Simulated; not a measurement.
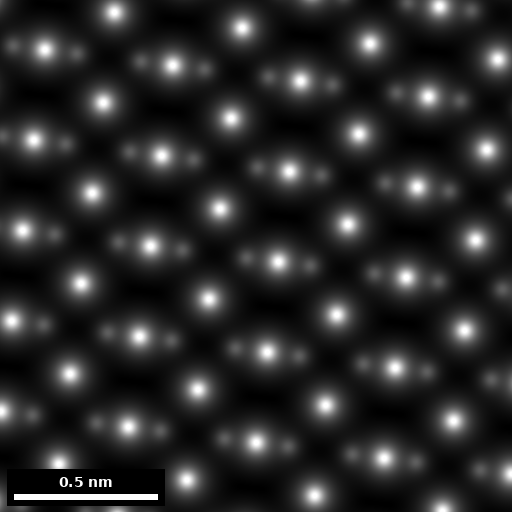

Map of the projected electrostatic potential of a crystal. Computed as the sum of neutral-atom potentials (tabulated electron scattering factors, B = 0.5 Å²) projected along the beam and smoothed by 0.25 Å; brighter is more positive. The display is stretched by a gamma of 0.7; percentages refer to the linear signal.

Give the net of the columns and its spacings.

Answer. The pattern repeats on a rectangular net of 3.2 × 4.5 Å.

Which plane group does this projection have?

Answer. p2mm: mirror lines in two perpendicular directions, with twofold points where they cross.

How many columns does the smallest repeating cell hold, and how many levels of brightness?

Answer. 4 columns in the primitive cell of 14.3 Å², with 2 levels of brightness (about 100, 25 % of the brightest, counted from the darkest point).

The crystal is Ti₂O (Pn-3m, No. 224) seen along [110]. Structure: coordinates from a relaxation with DFT PBE, scalar-relativistic, plane waves, PAW; the starting structure was generated, so it need not be a known form of this composition.

Timing: the PBE cell relaxation behind this (6 atoms in its input) took 22 s (wall time) on one thread (processor not recorded). The program was a development build.
